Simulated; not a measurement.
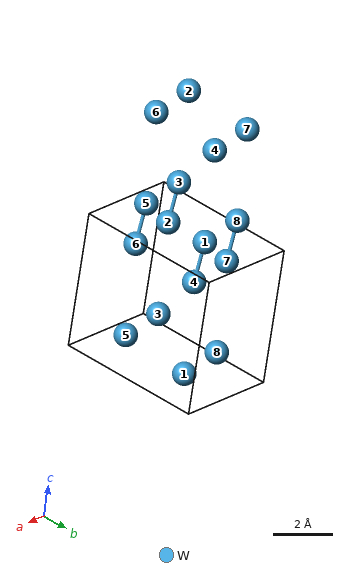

This is the input geometry for a relaxation of solid W (built on the O_12 type) (coarse preliminary run). A ball-and-stick model of the cell of the calculation, repeated 1 × 1 × 2 with one cell outlined, seen slightly off an axis.

Case: O type (C2/m, No. 12).

Computed with DFT PBE, scalar-relativistic, plane waves, PAW.

Input
```yaml
crystal:
  lattice:
    - [4.9357882819, -3.4884937756, 0.0]
    - [4.9357882819, 3.4884937756, 0.0]
    - [-2.0365421643, 0.0, 4.1206214814]
  atoms:
    - { symbol: W, position: [0.826, 0.826, 0.174] }
    - { symbol: W, position: [0.174, 0.174, 0.826] }
    - { symbol: W, position: [0.248, 0.248, 0.186] }
    - { symbol: W, position: [0.752, 0.752, 0.814] }
    - { symbol: W, position: [0.7691, 0.3029, 0.181] }
    - { symbol: W, position: [0.6971, 0.2309, 0.819] }
    - { symbol: W, position: [0.2309, 0.6971, 0.819] }
    - { symbol: W, position: [0.3029, 0.7691, 0.181] }
basis:
  ecutwfc: 420
kpoints:
  mp_grid: { grid: [4, 4, 4] }
hamiltonian:
  xc: pbe
scf:
  occupations: { method: gaussian, width: 0.1 }
  lower_state_search: "off"
output:
  forces: true
  stress: true
  eigenvalues: true
relax:
  adjacent_minimum: "off"
  f_tol: 0.04
  max_steps: 70
  cell: { stress_tol: 0.4 }
```

Q: What does the optimiser find from here?

A: The largest moves relative to the cell, 1.08 Å, are those of W1 and W2. W2 goes along [1 1 −1]. The drawn cell changes as follows: a = b 6.044 → 5.516 Å (−8.7 %), c 4.596 → 6.370 Å (+38.6 %), α 111.2° → 125.3°, β 111.2° → 125.3°; the volume changes by −9.0 %. Among the contacts that change: W1–W2 5.904 → 3.185 Å, W1–W6 3.155 → 5.282 Å, W5–W7 5.136 → 3.185 Å, W1–W4 1.483 → 3.185 Å. New near contacts form: W1–W6 (3.59 → 2.76 Å), W1–W7 (3.59 → 2.76 Å), W2–W5 (3.59 → 2.76 Å), W2–W8 (3.59 → 2.76 Å). Near contacts open: W1–W4 (1.48 → 3.18 Å), W2–W3 (1.48 → 3.18 Å), W5–W6 (1.49 → 3.18 Å), W7–W8 (1.49 → 3.18 Å). Bond angles that change, for instance: W5–W1–W8 84.3° → 70.5°, W1–W5–W3 96.1° → 109.5°. The space group (tolerance 0.01 Å) goes from C2/m (No. 12) to Im-3m (No. 229). The energy falls by 15123 meV per atom in 15 accepted moves (17 points after the start). The largest force component goes from 140 to 0.0021 eV/Å. The pressure goes from 319.89 to 0.05 GPa. At 2 points the geometry stayed and the basis and grid were re-selected for the new cell (energy shift of 68.1 meV per atom at most each time). The run took of the order of 2.2 core-minutes on a shared host.

Final geometry:

```xyz
8
Lattice="4.2893 -3.1845 -1.3734 4.2893 3.1845 -1.3734 -2.9164 0.0000 5.6631" Properties=species:S:1:pos:R:3 pbc="T T T"
W     5.7047    0.0000   -0.6441
W    -0.0425    0.0000    3.5604
W     1.4157    0.0000    0.7289
W     4.2465    0.0000    2.1874
W     3.5602   -1.5922    0.0424
W     2.1020   -1.5922    2.8739
W     2.1020    1.5922    2.8739
W     3.5602    1.5922    0.0424
```

The end point in the same view:

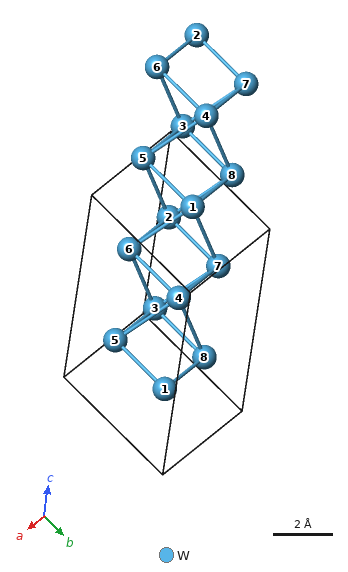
